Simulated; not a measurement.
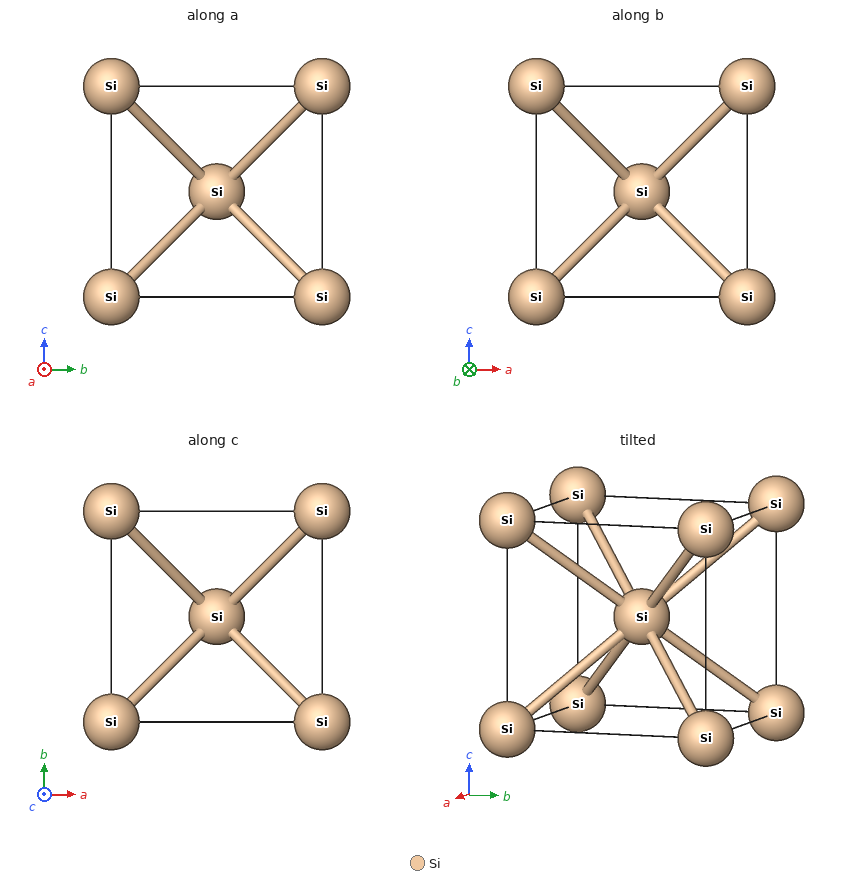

Crystal structure, ball-and-stick style, seen along the a axis, along the b axis, along the c axis and slightly off an axis. Atoms at the boundary of the conventional unit cell (the box) are drawn once for each face, edge or corner they touch.

Lattice parameters: a = 3.204 Å, b = 3.204 Å, c = 3.204 Å, α = 90.00°, β = 90.00°, γ = 90.00°. Put a along x and b in the xy plane.

Q: From the views, write a POSCAR file.

A:
```
Si
1.0
     3.204    0.000    0.000
     0.000    3.204    0.000
     0.000    0.000    3.204
Si
2
Direct
  0.0000 0.0000 0.0000
  0.5000 0.5000 0.5000
```

The model was built from a structure type filled with this element by a generator (whether the element takes this form wasn't checked). Cell shown after relaxation with DFT, BLYP, plane waves (420 eV) with PAW, scalar-relativistic.

Time and hardware: the BLYP relaxation behind this took 2.8 s on 2 threads of AMD EPYC 7R43 (Zen 3). The host was shared, and the program was a development build.
